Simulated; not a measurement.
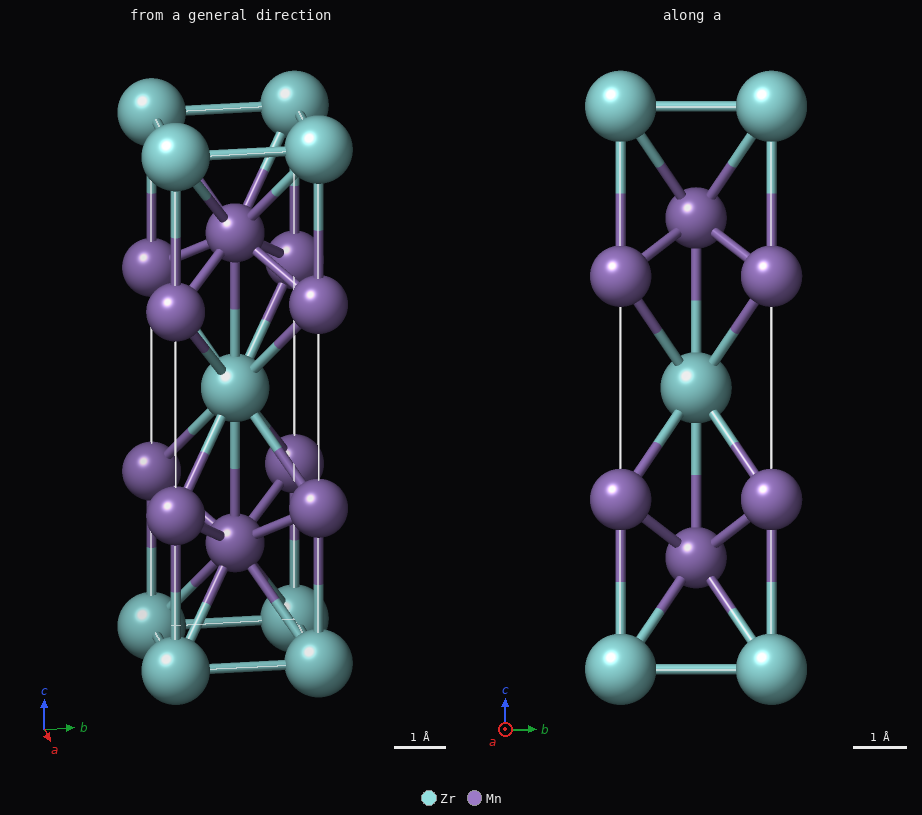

Figure: ball-and-stick view from a general direction and along the a axis. The frame is the conventional unit cell; atoms at its boundary are shown with their periodic copies.

Bonds are drawn for Mn–Mn up to 2.57 Å, Mn–Zr up to 3.27 Å, Zr–Zr up to 3.20 Å (cut-off distances).

**What composition does the cell have?**

ZrMn$_{2}$. The cell holds 2 Zr, 4 Mn, counting shared atoms by their share.

**What are the crystal system and the lattice centring?**

Body-centred tetragonal.

**What space-group symmetry does the structure have?**

I4/mmm (No. 139), with Zr on 2a and Mn on 4e.

Starting structure: a textbook structure type filled with these elements (whether it is the usual form wasn't checked). Relaxation method: DFT PBE, scalar-relativistic, plane waves, PAW.

Run time: the PBE cell relaxation behind this (3 atoms in its input) took 3.9 min of wall time on one thread of Intel Xeon Platinum 8488C (Sapphire Rapids), with a peak memory of 1 GiB. The host was shared, so the time is rough. The program was a development build.
